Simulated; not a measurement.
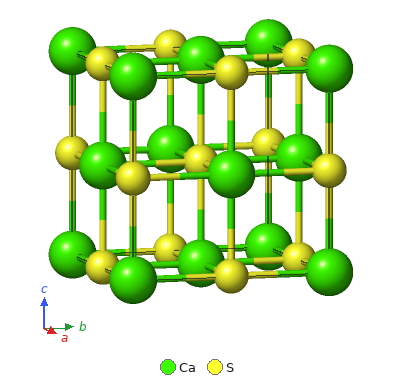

Structure drawing (ball-and-stick), viewed slightly off an axis. The parallelepiped is the conventional unit cell. Cell: a = 5.79 Å, b = 5.79 Å, c = 5.79 Å, α = 90.00°, β = 90.00°, γ = 90.00°.

The structure is a generated cell, made by putting these elements into a known structure type (the compound may or may not exist in this form); no relaxation was done. It went into a calculation with the program.

Question: State composition, symmetry and coordination.

Answer: Formula: CaS. The structure has Fm-3m (No. 225) symmetry and a face-centred cubic lattice. The arrangement is known as rock salt (NaCl type). Content of the cell: 4 Ca, 4 S (Z = 4). The Ca atoms are each bonded to six S in an octahedral arrangement at about 2.9 Å. S is coordinated by six Ca in an octahedral arrangement at about 2.9 Å. The bonds build a three-dimensional framework.

Electronic-structure method: unnamed code, DFT, PAW plane waves, PBE. Parameters: plane-wave cutoff 420 eV, k-points about 0.23 Å⁻¹ apart, Gaussian smearing of 0.22 eV, no spin polarisation.

Question: Does it come out as a metal, or with a gap?

Answer: A semiconductor at this level, with a gap of 2.47 eV on the k-mesh.

Question: What does a Bader analysis give?

Answer: Ca +1.49 e; S -1.49 e.

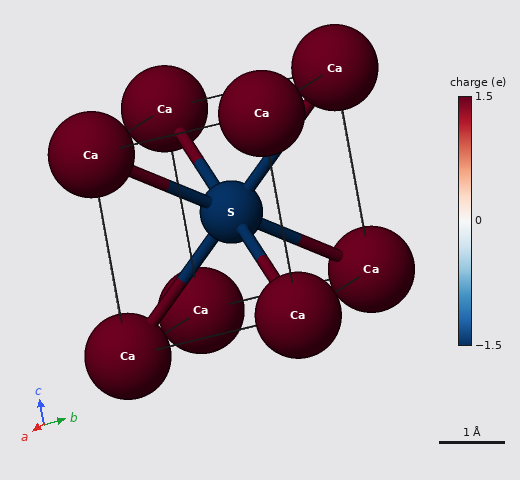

The atoms coloured by those charges. The run's cell of 2 atoms is drawn, so axes and origin can differ from the first picture.

Question: Is the structure relaxed at this level of theory?

Answer: No. All forces vanish to within 0.01 eV/Å. The pressure is -2.2 GPa, so the cell would contract.

Cost: the run behind this (2 atoms in its input) took 9.8 s of wall time on one thread (processor not recorded). The program was a development build.
